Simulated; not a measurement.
# Two runs on LiF

System: LiF (Fm-3m, 2 atoms in the cell).
Method of the first run: DFT PBE, scalar-relativistic, plane waves, PAW, no spin polarisation.

The structure was made by a generator, so it may or may not be a known phase. Text and figures count atoms from 1; the logs count them from 0 in places.

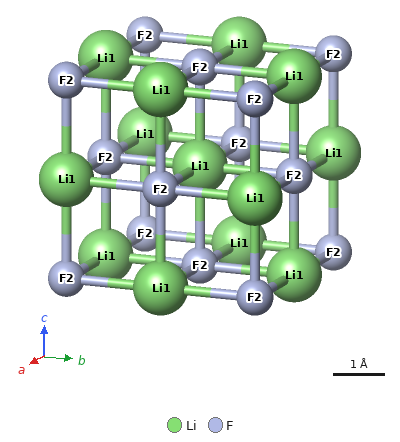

Fig. 1: The input geometry (ball-and-stick view of the cell 4 times as large as that of the calculation, set on its symmetry axes, seen slightly off an axis; atoms are numbered from 1 in the order of the input). Near neighbours in the crystal (not all of them lie inside the picture): Li has 6 F at 2.03 Å; F has 6 Li at 2.03 Å.

## Input file, the first run
```yaml
crystal:
  lattice:
    - [0.0, 2.0343001485, 2.0343001485]
    - [2.0343001485, 0.0, 2.0343001485]
    - [2.0343001485, 2.0343001485, 0.0]
  atoms:
    - { symbol: Li, position: [0.5, 0.5, 0.5] }
    - { symbol: F, position: [0.0, 0.0, 0.0] }
basis:
  ecutwfc: 420
kpoints:
  mp_grid: { grid: [10, 10, 10] }
  band_path: { path: [VBM, CBM], npoints: 2 }
hamiltonian:
  xc: pbe
scf:
  occupations: { method: gaussian, width: 0.02 }
output:
  forces: false
  stress: false
  eigenvalues: true
checkpoint:
  read: start.run
  write: ck
  compress: false
  write_wavefunctions: false
  write_every: 100000
```

Launched with:
```bash
dft run input.yaml --threads 4 --pin off --max-ram 8192MiB --backend cpu --events-out ev --progress --plain --runs-dir out
```

Hardware: 4 threads of Arm Neoverse V1, 24 GiB of memory available, shared host.

## Output, shortened to warnings, some set-up lines, iterations and results (the first run)
```
Warning: checkpoint.read: basis.xc_grid differs: saved 2, current 1 (points along each axis for each point of the dense box; where the key is left out runs that use forces, runs that use the stress, dielectric runs by a finite field, finite-displacement phonons, runs of phonons.displacement_patterns under a GGA or a meta-GGA, phonons by method: dfpt, dielectric runs by the response, runs on …
Basis set: ecut = 420 eV, 331 PW (Γ)
Symmetry: 48 space group operations
k-points: 47 of 1000
Initial density: read from a saved state, or passed on in memory by an earlier SCF of this step, an earlier step, the calling program or the single point that the run made first
[...]
SCF iter   1: F=—  HF=-1016.170811 eV  |F-HF|=—  |Δ(HF+E_count)|=         —  Δρ=7.48e-6  dr2=4.37e-9  ethr=1.33e-6  ⟨swp⟩=2.0  Hψ=3581  notcnv=0
SCF iter   2: F=—  HF=-1016.170812 eV  |F-HF|=—  |Δ(HF+E_count)|=   5.42e-7  Δρ=3.95e-6  dr2=9.78e-10  ethr=4.37e-11  ⟨swp⟩=3.4  Hψ=1618  notcnv=0
SCF iter   3: F=-1016.170812 eV  HF=-1016.170812 eV  |F-HF|=4.90e-10  |Δ(HF+E_count)|=  6.33e-10  Δρ=1.45e-6  dr2=9.48e-11  ethr=9.78e-12  ⟨swp⟩=1.0  Hψ=1229  notcnv=0
SCF 1 converged in 3 iterations: F = -1016.170812 eV  dr2 = 9.48e-11
NSCF: frozen V_eff on 16 k-points
NSCF: frozen V_eff on 16 k-points
NSCF: frozen V_eff on 15 k-points
NSCF: frozen V_eff on 2 k-points
NSCF: frozen V_eff on 8 k-points
NSCF: frozen V_eff on 8 k-points
NSCF: frozen V_eff on 8 k-points
NSCF: frozen V_eff on 6 k-points
NSCF: frozen V_eff on 2 k-points
NSCF: frozen V_eff on 6 k-points
NSCF: frozen V_eff on 4 k-points
NSCF: frozen V_eff on 2 k-points
NSCF: frozen V_eff on 5 k-points
NSCF: frozen V_eff on 2 k-points
NSCF: frozen V_eff on 3 k-points
SCF converged after 3 iterations
Free energy (F): -1016.170812 eV
Harris-Foulkes:  -1016.170812 eV  (|F-HF|=4.90e-10)
Internal energy: -1016.170812 eV  (E = F + TS)
E sigma→0 (E₀):  -1016.170812 eV
Fermi energy:    5.173022 eV
--- Per-component energies (eV) ---
  E_band       = -119.840243
  E_kinetic    = 230.220802
  E_local      = -649.605982  (includes V_loc(G=0)·N_el)
  E_nonlocal   = 40.321210
  E_hartree    = 227.947243
  E_xc         = -91.734135
  E_vxc        = -117.660242  (∫ρ·V_xc dr)
  E_paw        = -221.752062  (= ΣΔE_a)
  E_vpaw       = -79.012580  (= ΣTr[D̂ρ^β])
  E_aug_tail   = 0.002239  (compensation charges beyond the density's cutoff)
  E_ewald      = -551.570125
  E_smearing   = -0.000000  (= −TS)
  E_closure    = 0.000000  (closes the sum)
  Σ components = -1016.170812   (vs F -1016.170812, Δ=0.00e0)
```

The input of the second run differs as follows (lines with − go, lines with + come):
```diff
-  ecutwfc: 420
+  ecutwfc: 500
-  xc: pbe
+  xc: r2scan
```

How does the second run compare with the first run?

The total energies belong to different methods, so their difference says nothing on which is more stable or more accurate. The gap on the mesh goes from 8.83 to 9.79 eV. The functional changes from PBE to r2SCAN. The plane waves at Γ go from 331 to 411.

## Output, shortened to warnings, some set-up lines, iterations and results (the second run)
```
Basis set: ecut = 500 eV, 411 PW (Γ), exchange–correlation on 96×96×96 points (64 copies of the dense FFT grid, shifted against one another)
Symmetry: 48 space group operations
k-points: 47 of 1000
Initial density: read from a saved state, or passed on in memory by an earlier SCF of this step, an earlier step, the calling program or the single point that the run made first
[...]
SCF iter   1: F=—  HF=-1018.319350 eV  |F-HF|=—  |Δ(HF+E_count)|=         —  Δρ=1.39e-5  dr2=8.30e-9  dr2_τ=3.12e-9  ethr=1.18e-8  ⟨swp⟩=2.1  Hψ=3751  notcnv=0
SCF iter   2: F=-1018.319350 eV  HF=-1018.319350 eV  |F-HF|=1.74e-9  |Δ(HF+E_count)|=   1.69e-8  Δρ=5.73e-6  dr2=1.71e-9  dr2_τ=5.28e-10  ethr=8.30e-11  ⟨swp⟩=3.0  Hψ=1545  …
SCF 1 converged in 2 iterations: F = -1018.319350 eV  dr2 = 1.71e-9
NSCF: frozen V_eff on 16 k-points
NSCF: frozen V_eff on 16 k-points
NSCF: frozen V_eff on 15 k-points
NSCF: frozen V_eff on 2 k-points
NSCF: frozen V_eff on 8 k-points
NSCF: frozen V_eff on 8 k-points
NSCF: frozen V_eff on 6 k-points
NSCF: frozen V_eff on 4 k-points
NSCF: frozen V_eff on 6 k-points
NSCF: frozen V_eff on 6 k-points
NSCF: frozen V_eff on 4 k-points
NSCF: frozen V_eff on 2 k-points
NSCF: frozen V_eff on 5 k-points
NSCF: frozen V_eff on 2 k-points
NSCF: frozen V_eff on 3 k-points
SCF converged after 2 iterations
Free energy (F): -1018.319350 eV
Harris-Foulkes:  -1018.319350 eV  (|F-HF|=1.74e-9)
Internal energy: -1018.319350 eV  (E = F + TS)
E sigma→0 (E₀):  -1018.319350 eV
Fermi energy:    5.026504 eV
--- Per-component energies (eV) ---
  E_band       = -130.445754
  E_kinetic    = 231.771972
  E_local      = -651.390441  (includes V_loc(G=0)·N_el)
  E_nonlocal   = 39.572493
  E_hartree    = 229.259097
  E_xc         = -90.953297
  E_vxc        = -133.136221  (∫ρ·V_xc dr)
  E_paw        = -224.978461  (= ΣΔE_a)
  E_vpaw       = -85.513586  (= ΣTr[D̂ρ^β])
  E_aug_tail   = 0.000805  (compensation charges beyond the density's cutoff)
  E_vtau       = 9.731573  (kinetic-family band-sum trace: ∫τ·v_τ [+ j·A + Jᵃ·Aᵃ] dr)
  E_ewald      = -551.570125
  E_core_change = -0.031392  (= ΣΔE_core)
  E_smearing   = -0.000000  (= −TS)
  E_closure    = 0.000000  (closes the sum)
  Σ components = -1018.319350   (vs F -1018.319350, Δ=0.00e0)
```

## The two runs side by side

| quantity | the first run | the second run |
| --- | --- | --- |
| outcome | converged | converged |
| free energy per atom (eV) | −508.0854 | −509.1597 |
| gap on the mesh (eV) | 8.83 | 9.79 |
| irreducible k-points | 47 | 47 |
| plane waves at Γ | 331 | 411 |
| wall time (shared host) | 0.72 s | 1.3 s |
